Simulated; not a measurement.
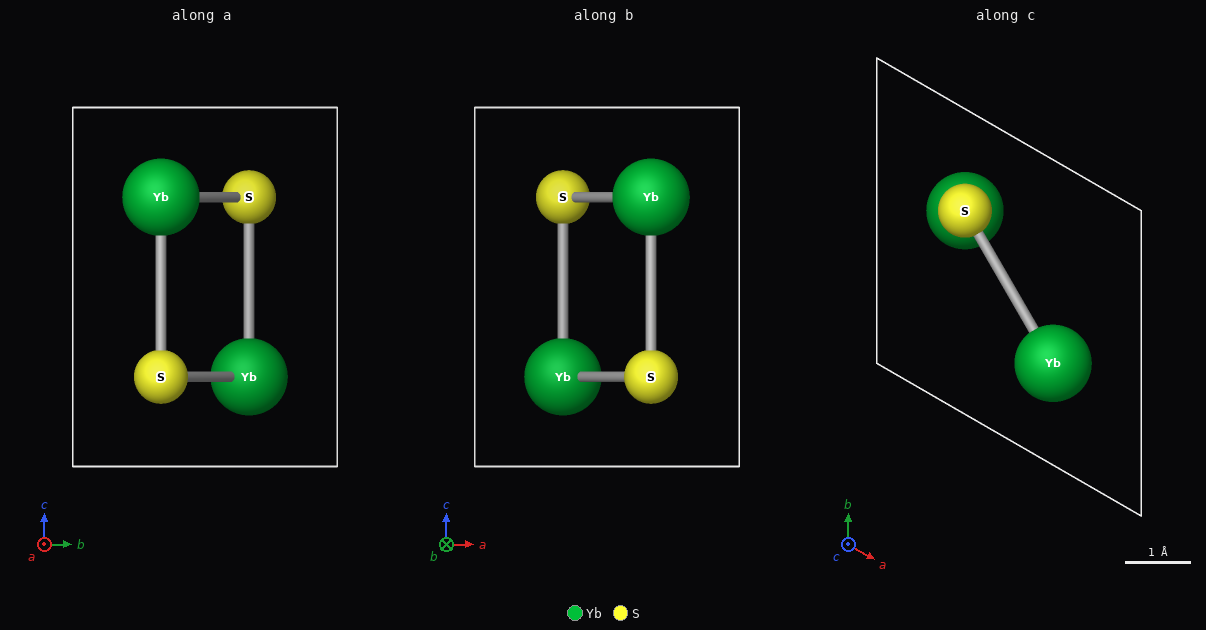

The crystal in a ball-and-stick representation, seen along the a axis, along the b axis and along the c axis. The conventional unit cell is drawn as a box.

Lattice parameters: a = 4.7357 Å, b = 4.7357 Å, c = 5.5691 Å, α = 90.000°, β = 90.000°, γ = 120.000°.

From the views, write a CIF in P1 with every atom of the cell.

```cif
data_structure
_symmetry_space_group_name_H-M 'P 1'
_symmetry_Int_Tables_number 1
_cell_length_a 4.7357
_cell_length_b 4.7357
_cell_length_c 5.5691
_cell_angle_alpha 90.000
_cell_angle_beta 90.000
_cell_angle_gamma 120.000
_cell_volume 108.16
loop_
_atom_site_label
_atom_site_type_symbol
_atom_site_fract_x
_atom_site_fract_y
_atom_site_fract_z
_atom_site_occupancy
Yb1 Yb 0.6667 0.3333 0.7500 1
Yb2 Yb 0.3333 0.6667 0.2500 1
S1 S 0.6667 0.3333 0.2500 1
S2 S 0.3333 0.6667 0.7500 1
```

The model was built from a structure type filled with these elements by a generator (whether the compound takes this form wasn't checked). A relaxation with DFT PBE, scalar-relativistic, plane waves, PAW gave the geometry drawn.

Cost: the PBE cell relaxation behind this (4 atoms in its input) needed 15 s on 2 threads of Arm Neoverse V2, with a peak memory of 0.45 GiB. The command was `dft run input.yaml --threads 2 --pin off --max-ram 2662MiB --backend cpu --events-out ev --progress --plain --runs-dir out`. The host was shared, so the time is rough. The program was a development build.
